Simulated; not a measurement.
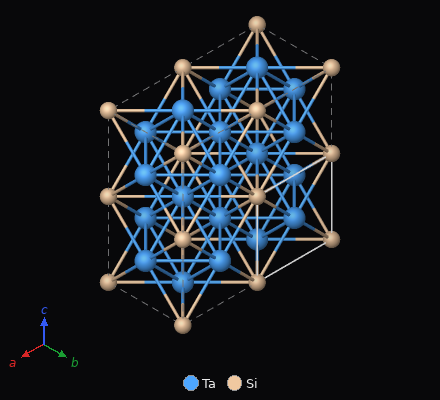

Ta3Si (Pm-3m, No. 221): coordinates from a relaxation with the program, DFT PBE, scalar-relativistic, plane waves, PAW; the starting structure was generated, so it need not be a known form of this composition.

Space group Pm-3m (No. 221). a = 4.079 Å, b = 4.079 Å, c = 4.079 Å, α = 90.00°, β = 90.00°, γ = 90.00°
| atom | site | symmetry | x | y | z |
| --- | --- | --- | --- | --- | --- |
| Ta | 3c | 4/mm.m | 0.0000 | 0.5000 | 0.5000 |
| Si | 1a | m-3m | 0.0000 | 0.0000 | 0.0000 |

Question: What will an integrated-DPC-like image along [111] show? Simulated as the projected potential of neutral atoms (B = 0.8 Å²) blurred by a 0.89 Å probe, the thin-sample limit of integrated differential phase contrast. The display is stretched by a gamma of 0.65; percentages refer to the linear signal. Shot noise was added.

Answer: The columns repeat on a hexagonal net with a repeat of 3.33 Å (plane group p6mm). The brightest columns hold 1 Ta per repeat; in falling brightness follow 1 Si (about 15 %). Brightness is counted from the darkest point of the image. The shortest distance between visible columns is 1.67 Å in projection. Along the beam the structure repeats every 7.06 Å.

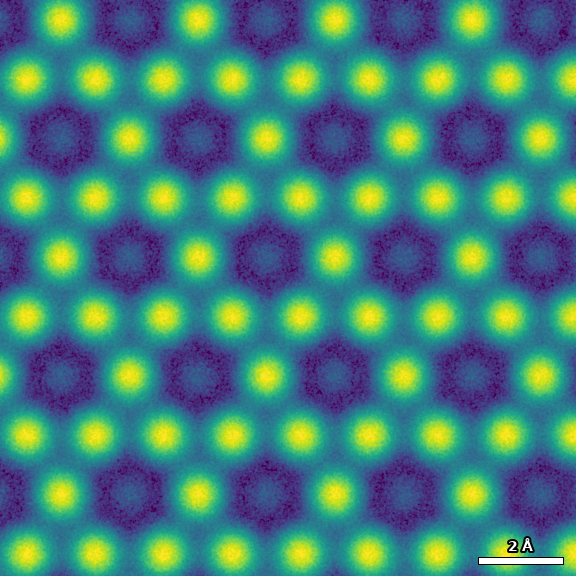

The simulated image.

Run time: the PBE cell relaxation behind this (4 atoms in its input) took 26 s on one thread (processor not recorded). The program was a development build.
